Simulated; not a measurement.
## AlAs: a changed input and its effect

System: AlAs (F-43m, 2 atoms in the cell).
Method of run A: DFT PBEsol, spin-orbit coupling, plane waves, PAW.

The structure was built on a prototype by a generator; it need not be a known phase. Text and figures count atoms from 1; the logs count them from 0 in places.

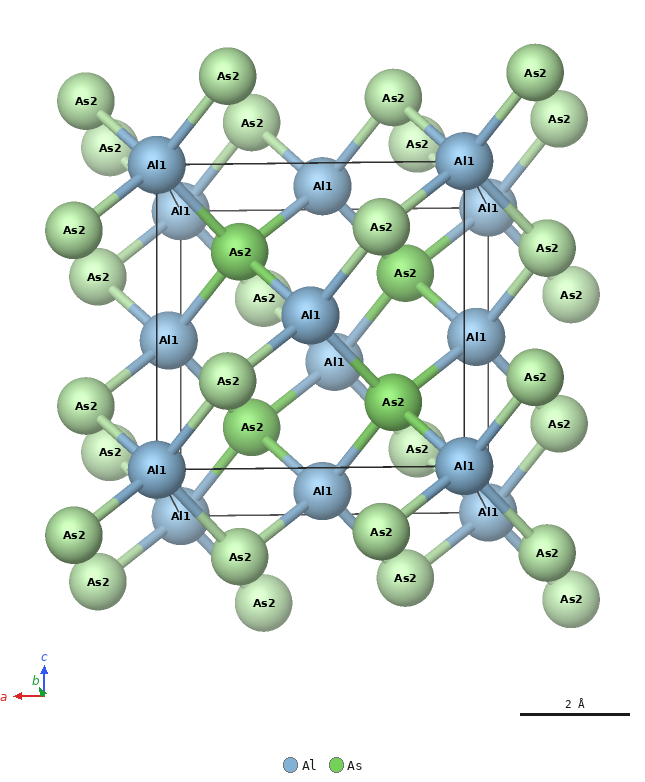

**Figure 1.** The input geometry (ball-and-stick view of the cell 4 times as large as that of the calculation, set on its symmetry axes, seen at an oblique angle; neighbours outside the cell are drawn fainter; atoms are numbered from 1 in the order of the input). Near neighbours in the crystal (not all of them lie inside the picture): Al has 4 As at 2.46 Å; As has 4 Al at 2.46 Å.

Input, run A:
```yaml
crystal:
  lattice:
    - [0.0, 2.8372982001, 2.8372982001]
    - [2.8372982001, 0.0, 2.8372982001]
    - [2.8372982001, 2.8372982001, 0.0]
  atoms:
    - { symbol: Al, position: [0.0, 0.0, 0.0] }
    - { symbol: As, position: [0.25, 0.25, 0.25] }
basis:
  ecutwfc: 420
kpoints:
  mp_grid: { grid: [8, 8, 8] }
  band_path:
    path:
      - [0.0, 0.0, 0.0]
      - [-0.5, -0.5, 0.0]
      - [-0.375, -0.375, 0.25]
      - [-0.375, 0.0, 0.375]
      - [0.0, 0.0, 0.5]
      - [-0.5, -0.25, 0.25]
      - [0.0, 0.5, 0.5]
    npoints: 1
hamiltonian:
  xc: pbesol
scf:
  occupations: { method: gaussian, width: 0.02 }
  n_extra_bands: 8
output:
  eigenvalues: true
  write_density: true
  write_potential: true
  elf: true
  volumetric_format: npy
magnetization:
  noncollinear: true
  spin_orbit: true
```

Command:
```bash
dft run input.yaml --threads 1 --pin off --max-ram 2560MiB --backend cpu --events-out ev --progress --plain --runs-dir out
```

Hardware: 1 thread of Arm Neoverse V2, 24 GiB of memory available, shared host.

Output, shortened to warnings, some set-up lines, iterations and results (run A):
```
Basis set: ecut = 420 eV, 893 PW (Γ)
Symmetry: 24 space group operations + 24 with time reversal
k-points: 29 of 512 (time reversal used)
Initial density: superposition of atomic densities (chi_scale 0.1, normalization cell, long waves kept (reshape's long-wave potential 0.00 eV rms))
[...]
SCF iter   1: F=—  HF=-5338.737223 eV  |F-HF|=—  |Δ(HF+E_count)|=         —  Δρ=3.60e-2  dr2=6.60e-1  dr2_m=0.00e0 (ungated)  ethr=3.10e-3  |M|=0.00e0 ∫|m|=0.00e0 μB  …
SCF iter   2: F=—  HF=-5338.617046 eV  |F-HF|=—  |Δ(HF+E_count)|=   1.20e-1  Δρ=2.34e-2  dr2=2.27e-1  dr2_m=0.00e0 (ungated)  ethr=3.10e-3  |M|=0.00e0 ∫|m|=0.00e0 μB  …
SCF iter   3: F=—  HF=-5338.565701 eV  |F-HF|=—  |Δ(HF+E_count)|=   5.13e-2  Δρ=4.73e-3  dr2=6.85e-3  dr2_m=0.00e0 (ungated)  ethr=1.26e-3  |M|=0.00e0 ∫|m|=0.00e0 μB  …
SCF iter   4: F=—  HF=-5338.564309 eV  |F-HF|=—  |Δ(HF+E_count)|=   1.39e-3  Δρ=1.01e-3  dr2=2.54e-4  dr2_m=0.00e0 (ungated)  ethr=3.81e-5  |M|=0.00e0 ∫|m|=0.00e0 μB  …
SCF iter   5: F=—  HF=-5338.564294 eV  |F-HF|=—  |Δ(HF+E_count)|=   1.44e-5  Δρ=1.90e-4  dr2=8.09e-6  dr2_m=0.00e0 (ungated)  ethr=1.41e-6  |M|=0.00e0 ∫|m|=0.00e0 μB  …
SCF iter   6: F=—  HF=-5338.564296 eV  |F-HF|=—  |Δ(HF+E_count)|=   2.14e-6  Δρ=2.22e-5  dr2=1.03e-7  dr2_m=0.00e0 (ungated)  ethr=4.50e-8  |M|=0.00e0 ∫|m|=0.00e0 μB  …
SCF iter   7: F=-5338.564296 eV  HF=-5338.564296 eV  |F-HF|=2.27e-10  |Δ(HF+E_count)|=   7.26e-8  Δρ=1.38e-6  dr2=6.36e-10  dr2_m=0.00e0 (ungated)  ethr=5.56e-10  |M|=0.00e0 …
SCF 1 converged in 7 iterations: F = -5338.564296 eV  dr2 = 6.36e-10
NSCF: frozen V_eff on 7 k-points
SCF converged after 7 iterations
Magnetization: |M| = 0.0000 μB,  M = (+0.0000, +0.0000, +0.0000) μB
Absolute magnetization: 0.0000 μB (∫|m|)
  site 0: m = (+0.0000, +0.0000, +0.0000) μB, |m| = 0.0000 μB  (R = 1.01 Å)
  site 1: m = (+0.0000, +0.0000, +0.0000) μB, |m| = 0.0000 μB  (R = 1.01 Å)
Free energy (F): -5338.564296 eV
Harris-Foulkes:  -5338.564296 eV  (|F-HF|=2.27e-10)
Internal energy: -5338.564296 eV  (E = F + TS)
E sigma→0 (E₀):  -5338.564296 eV
Fermi energy:    6.913988 eV
--- Per-component energies (eV) ---
  E_band       = -269.729380
  E_kinetic    = 126.563712
  E_local      = -2121.775236  (includes V_loc(G=0)·N_el)
  E_nonlocal   = -657.336484
  E_hartree    = 1132.386954
  E_xc         = -117.934437
  E_vxc        = -108.272413  (∫ρ·V_xc dr)
  E_paw        = -2248.662544  (= ΣΔE_a)
  E_vpaw       = 226.317576  (= ΣTr[D̂ρ^β])
  E_aug_tail   = 0.000005  (compensation charges beyond the density's cutoff)
  E_ewald      = -1452.795332
  E_core_change = 0.989066  (= ΣΔE_core)
  E_smearing   = -0.000000  (= −TS)
  E_closure    = -0.000000  (closes the sum)
  Σ components = -5338.564296   (vs F -5338.564296, Δ=0.00e0)
```

The input of run B differs as follows (lines with − go, lines with + come):
```diff
-  n_extra_bands: 8
+  n_extra_bands: 4
+  forces: true
+  stress: true
-magnetization:
-  noncollinear: true
-  spin_orbit: true
```

Predict how the results change.

Spin–orbit coupling is switched off. The total energies belong to different models, so their difference says nothing on which is more stable or more accurate. The gap on the mesh goes from 1.24 to 1.34 eV. The SCF takes 6 iterations against 7. On the same kind of shared host run B took about 0.29 times as long. The two runs start from different initial densities, which also moves the count.

Output, shortened to warnings, some set-up lines, iterations and results (run B):
```
Basis set: ecut = 420 eV, 893 PW (Γ), exchange–correlation on 54×54×54 points (8 copies of the dense FFT grid, shifted against one another)
Symmetry: 24 space group operations
k-points: 29 of 512 (time reversal used)
Initial density: superposition of atomic densities (neutral atoms: chi_scale 0, normalization atom), corrected by the library's trained network
[...]
SCF iter   1: F=—  HF=-5338.443871 eV  |F-HF|=—  |Δ(HF+E_count)|=         —  Δρ=2.75e-3  dr2=6.07e-3  ethr=1.77e-3  ⟨swp⟩=6.0  Hψ=2348  notcnv=0
SCF iter   2: F=—  HF=-5338.442122 eV  |F-HF|=—  |Δ(HF+E_count)|=   1.75e-3  Δρ=1.09e-3  dr2=5.57e-4  ethr=3.37e-5  ⟨swp⟩=2.4  Hψ=828  notcnv=0
SCF iter   3: F=—  HF=-5338.442124 eV  |F-HF|=—  |Δ(HF+E_count)|=   2.66e-6  Δρ=3.46e-4  dr2=5.16e-5  ethr=3.09e-6  ⟨swp⟩=2.0  Hψ=493  notcnv=0
SCF iter   4: F=—  HF=-5338.442104 eV  |F-HF|=—  |Δ(HF+E_count)|=   2.04e-5  Δρ=8.11e-5  dr2=1.67e-6  ethr=2.87e-7  ⟨swp⟩=2.6  Hψ=579  notcnv=0
SCF iter   5: F=—  HF=-5338.442105 eV  |F-HF|=—  |Δ(HF+E_count)|=   7.94e-7  Δρ=9.98e-6  dr2=2.64e-8  ethr=9.27e-9  ⟨swp⟩=2.0  Hψ=625  notcnv=0
SCF iter   6: F=-5338.442105 eV  HF=-5338.442105 eV  |F-HF|=6.07e-9  |Δ(HF+E_count)|=   8.42e-8  Δρ=3.34e-6  dr2=3.30e-9  ethr=1.46e-10  ⟨swp⟩=7.0  Hψ=2055  notcnv=0
SCF 1 converged in 6 iterations: F = -5338.442105 eV  dr2 = 3.30e-9
NSCF: frozen V_eff on 7 k-points
SCF converged after 6 iterations
Free energy (F): -5338.442105 eV
Harris-Foulkes:  -5338.442105 eV  (|F-HF|=6.07e-9)
Internal energy: -5338.442105 eV  (E = F + TS)
E sigma→0 (E₀):  -5338.442105 eV
Fermi energy:    6.864913 eV
--- Per-component energies (eV) ---
  E_band       = -269.799672
  E_kinetic    = 126.533370
  E_local      = -2121.634538  (includes V_loc(G=0)·N_el)
  E_nonlocal   = -657.650628
  E_hartree    = 1132.298886
  E_xc         = -117.929580
  E_vxc        = -108.268533  (∫ρ·V_xc dr)
  E_paw        = -2248.249856  (= ΣΔE_a)
  E_vpaw       = 226.620464  (= ΣTr[D̂ρ^β])
  E_aug_tail   = 0.000005  (compensation charges beyond the density's cutoff)
  E_ewald      = -1452.795332
  E_core_change = 0.985568  (= ΣΔE_core)
  E_smearing   = -0.000000  (= −TS)
  E_closure    = 0.000000  (closes the sum)
  Σ components = -5338.442105   (vs F -5338.442105, Δ=0.00e0)
--- Forces (eV/Å), atoms counted from 1 ---
  atom   1  Al     0.00000000    -0.00000000     0.00000000
  atom   2  As    -0.00000000     0.00000000     0.00000000
  max |Σ_I F_I| component: 1.54e-16 eV/Å
--- Stress (GPa, compression-positive) ---
        0.002918      -0.000000      -0.000000
        0.000000       0.002918       0.000000
        0.000000       0.000000       0.002918
  P = ⅓ Tr σ = 0.0029 GPa (0.029 kbar)
```

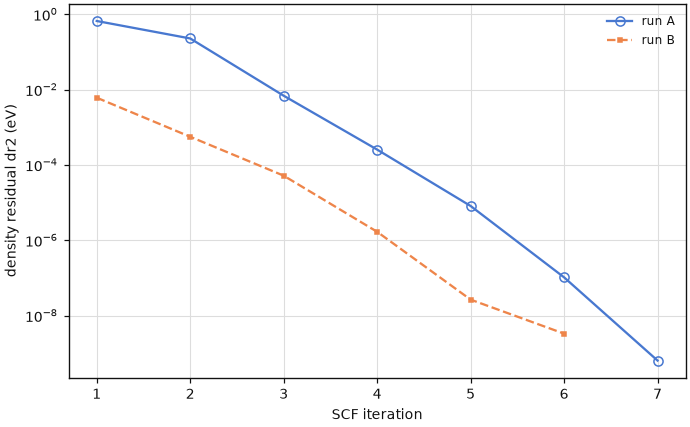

**Figure 2.** Convergence of the two runs: density residual dr2 against the SCF iteration. Run A takes 7 iterations in all, and run B takes 6.

The two runs side by side:

```csv
quantity,run A,run B
outcome,converged,converged
free energy per atom (eV),−2669.2821,−2669.2211
gap on the mesh (eV),1.24,1.34
net moment of the cell (μB),0.00,–
absolute moment of the cell (μB),0.00,–
SCF iterations,7,6
irreducible k-points,29,29
plane waves at Γ,893,893
pressure (GPa),–,0.00
largest force (eV/Å),–,0.000
wall time (shared host),8.1 s,2.4 s
```
